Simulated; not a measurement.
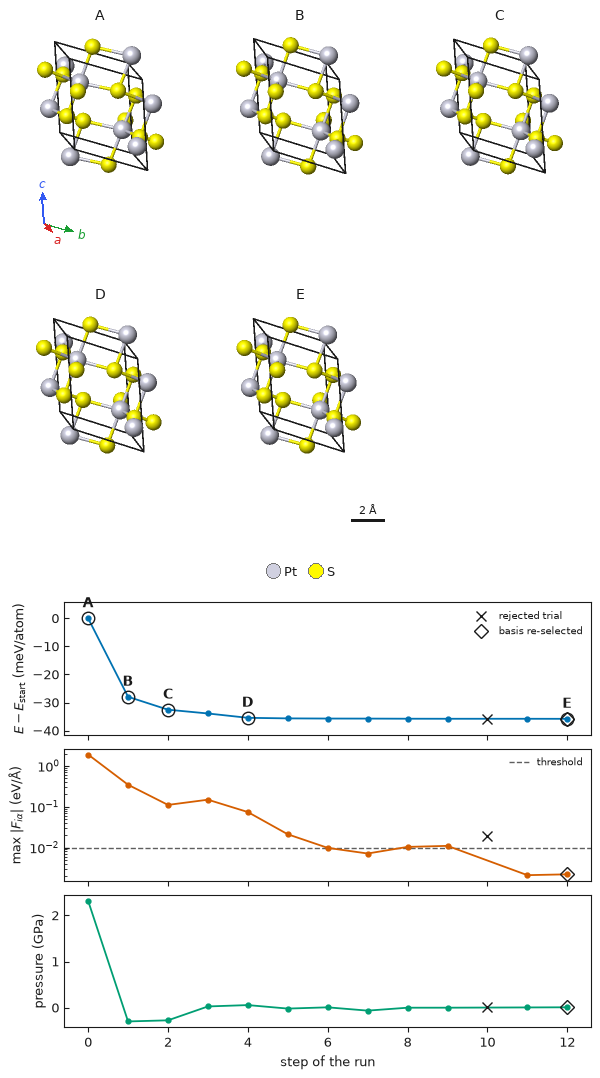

Frames of a relaxation of a crystal of PtS₂ (built on the TiO2-15 type type), marked on the history of the run. The picture is a ball-and-stick view of the cell of the calculation, seen slightly off an axis.

Case: shaken.

Theory: DFT, PBEsol, plane waves, PAW.

Input file:
```yaml
crystal:
  lattice:
    - [3.3760070568, -3.2451128522, 0.3037952883]
    - [3.4065411794, 3.2764592617, 0.2971824403]
    - [-2.7890148104, -0.0186676963, 4.8258792]
  atoms:
    - { symbol: Pt, position: [0.1671287331, 0.8406679306, 0.2584170232] }
    - { symbol: Pt, position: [0.8332546416, 0.1560674311, 0.7387031375] }
    - { symbol: S, position: [0.3427823479, 0.0261405528, 0.7078090634] }
    - { symbol: S, position: [0.6593681785, 0.9860541043, 0.3000747115] }
    - { symbol: S, position: [0.9865882752, 0.6559686321, 0.7952219082] }
    - { symbol: S, position: [0.0119231297, 0.3314503199, 0.2093311327] }
kpoints:
  mp_grid: { grid: [4, 4, 4] }
hamiltonian:
  xc: pbesol
scf:
  occupations: { method: fermi_dirac, width: 0.05 }
relax:
  f_tol: 0.01
  cell: {}
  max_steps: 120
```

Command:
```bash
dft run input.yaml --threads 2 --pin off --max-ram 2211MiB --backend cpu --events-out ev --progress --plain --runs-dir out
```

Describe the path.

Answer. After 10 accepted moves (12 points after the start) the energy has fallen by 35.8 meV per atom. Largest force component: 1.9 eV/Å at the start, 0.0022 eV/Å at the end. The pressure goes from 2.32 to 0.01 GPa. The line search rejected the trial step at point 10 of the run, counted from 0. At 1 point the geometry stayed and the basis and grid were re-selected for the new cell (energy shift of less than 0.05 meV per atom at most each time). The atom that moves furthest relative to the cell is S4 (0.13 Å along [0 −3 −1]). Largest moves by element: S 0.13 Å, Pt 0.07 Å. The drawn cell changes as follows: a 4.693 → 4.842 Å (+3.2 %), b 4.736 → 4.602 Å (−2.8 %), c 5.574 → 5.706 Å (+2.4 %), α 107.9° → 110.1°, β 107.6° → 108.3°, γ 87.5° → 88.5°; the volume changes by +0.6 %. Near-neighbour distances that change, for instance: Pt2–S4 2.221 → 2.323 Å, Pt1–S6 2.459 → 2.368 Å, Pt2–S5 2.530 → 2.452 Å, Pt2–S3 2.486 → 2.549 Å. Among the angles between lasting bonds that change: S4–Pt1–S4 148.8° → 158.4°, Pt1–S4–Pt1 148.8° → 158.4°, S4–Pt1–S6 88.1° → 94.7°. The space group (tolerance 0.01 Å) goes from P1 (No. 1) to P-1 (No. 2). Energy changes below include the shifts from bases selected anew. From step 0 to 1: Pt2 moves most (0.07 Å), volume +1.8 %, energy −28.0 meV per atom. From step 1 to 2: S4 moves most (0.04 Å), volume −0.3 %, energy −4.6 meV per atom. From step 2 to 4: S4 moves most (0.06 Å), volume −0.6 %, energy −2.9 meV per atom. From step 4 to 12: volume −0.3 %, energy −0.4 meV per atom.

| step | E − E(0), meV/atom | largest force component, eV/Å | pressure, GPa | volume, Å³/atom | note |
| --- | --- | --- | --- | --- | --- |
| 0 | 0.00 | 1.8954 | 2.32 | 18.699 |  |
| 1 | -27.95 | 0.3452 | -0.30 | 19.036 |  |
| 2 | -32.55 | 0.1106 | -0.27 | 18.975 |  |
| 3 | -33.90 | 0.1484 | 0.03 | 18.810 |  |
| 4 | -35.45 | 0.0739 | 0.06 | 18.867 |  |
| 5 | -35.65 | 0.0211 | -0.02 | 18.854 |  |
| 6 | -35.71 | 0.0098 | 0.01 | 18.837 |  |
| 7 | -35.72 | 0.0071 | -0.06 | 18.836 |  |
| 8 | -35.76 | 0.0103 | 0.00 | 18.815 |  |
| 9 | -35.78 | 0.0110 | 0.00 | 18.809 |  |
| 10 | -35.77 | 0.0188 | 0.01 | 18.805 | rejected |
| 11 | -35.79 | 0.0021 | 0.01 | 18.806 |  |
| 12 | -35.80 | 0.0022 | 0.01 | 18.806 | same geometry, new basis |

The PBEsol relaxation behind this (6 atoms in its input) took 71 s on 2 threads of Arm Neoverse V1, with a peak memory of 0.4 GiB. The host was shared with other jobs. The program was a development build.
